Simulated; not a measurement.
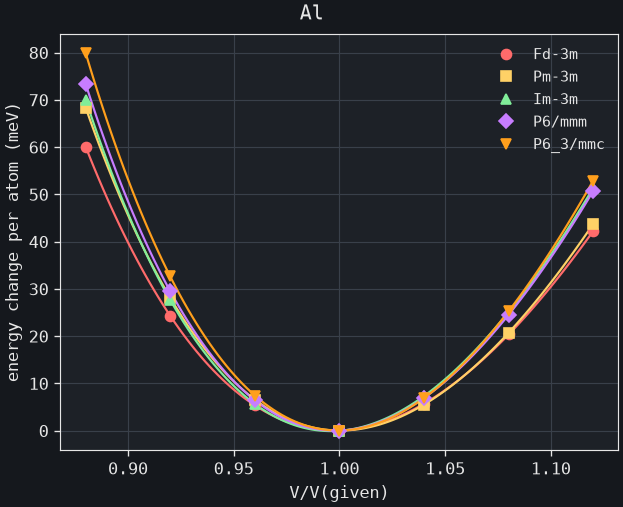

Computed with an electronic-structure code: plane-wave DFT, scalar-relativistic PAW made under PBE with cores redone for the functional, no dispersion; the given relaxed cell is scaled uniformly, energy at zero smearing counts from the unscaled cell, pressure at the given Fermi-Dirac smearing is positive in compression. Level: r2SCAN, no spin polarisation.

```json
{"setting": "wave cutoff", "value": "500 eV"}
{"setting": "smearing width", "value": "0.1 eV"}
```

Energy change per atom against V/V(given), with one curve for each structure, for Al. Each energy curve has its own zero, so the curves don't rank the structures.

Settings that differ: Fd-3m: k mesh 10×10×10; Pm-3m: k mesh 13×13×13; Im-3m: k mesh 16×16×16; P6/mmm: k mesh 9×9×13; P6_3/mmc: k mesh 14×14×8; V(given) differs: Fd-3m 27.37 Å³/atom, Pm-3m 19.82 Å³/atom, Im-3m 16.24 Å³/atom, P6/mmm 16.50 Å³/atom, P6_3/mmc 16.01 Å³/atom.

The fitted equilibrium volumes, smallest first, are P6_3/mmc 16.00, Im-3m 16.18, P6/mmm 16.46, Pm-3m 19.82, Fd-3m 27.32 Å³/atom. The fitted bulk moduli, smallest first, are Fd-3m 40.5, Pm-3m 60.5, P6/mmm 81.3, Im-3m 81.5, P6_3/mmc 89.2 GPa.

Time and hardware: 35 timed runs behind this (r2SCAN equation of state) took 2 to 12 s of wall time each (median 4.9 s), on one thread of Intel Xeon Platinum 8259CL (Skylake/Cascade Lake). The hosts were shared with other jobs. The program was a development build.
